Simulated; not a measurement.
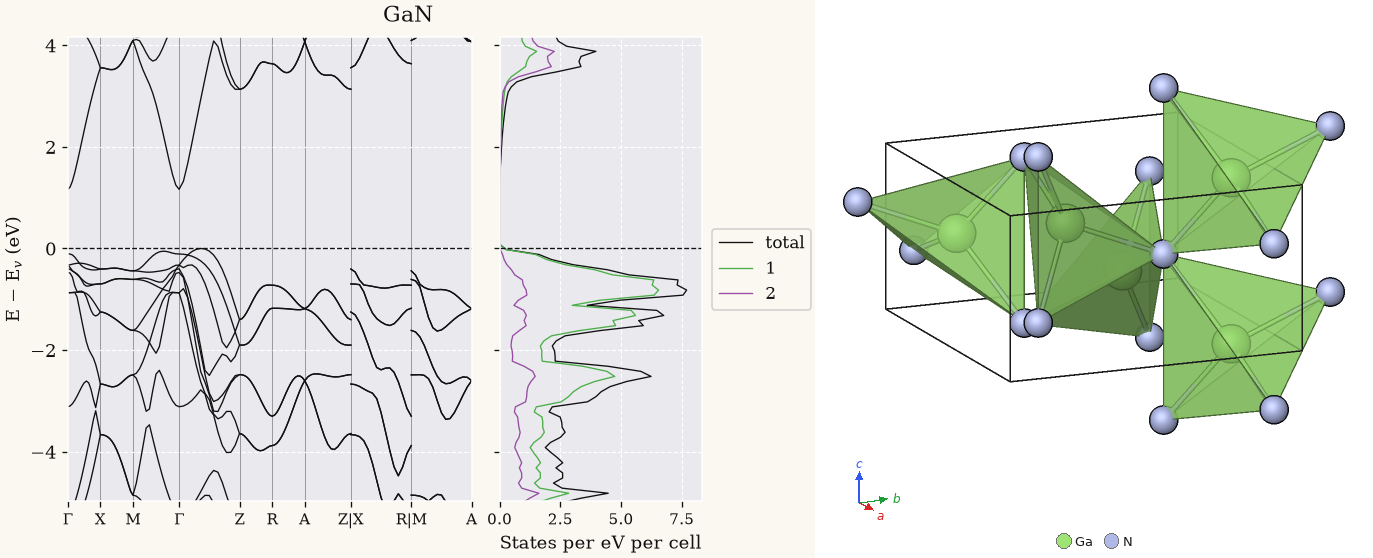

Band structure and density of states, beside the structure. Energies are counted from the top of the valence band. The partial curves are projected on Löwdin-orthogonalised atomic shells.

System: GaN, space group P4_32_12 (No. 96), 8 atoms in the cell.

DFT PBE, scalar-relativistic, plane waves, PAW, no spin polarisation, 6×6×10 k mesh, 420 eV cutoff.

Question: Assign each number in the legend. The candidates: Ga, N.

Answer: 1 is N; 2 is Ga.

Question: What does the band structure say about the gap?

Answer: A semiconductor. The gap along this path is 1.17 eV and indirect, from the valence-band top between Γ and Z to the conduction-band bottom at Γ; the smallest direct gap is 1.27 eV, at Γ.

The structure is an invented one, so it need not be a known or stable phase.

Run time: the PBE single point behind this (8 atoms in its input) took 3.5 min of wall time on one thread of Arm Neoverse V2, with a peak memory of 0.63 GiB. The host was shared with other jobs. The program was a development build.
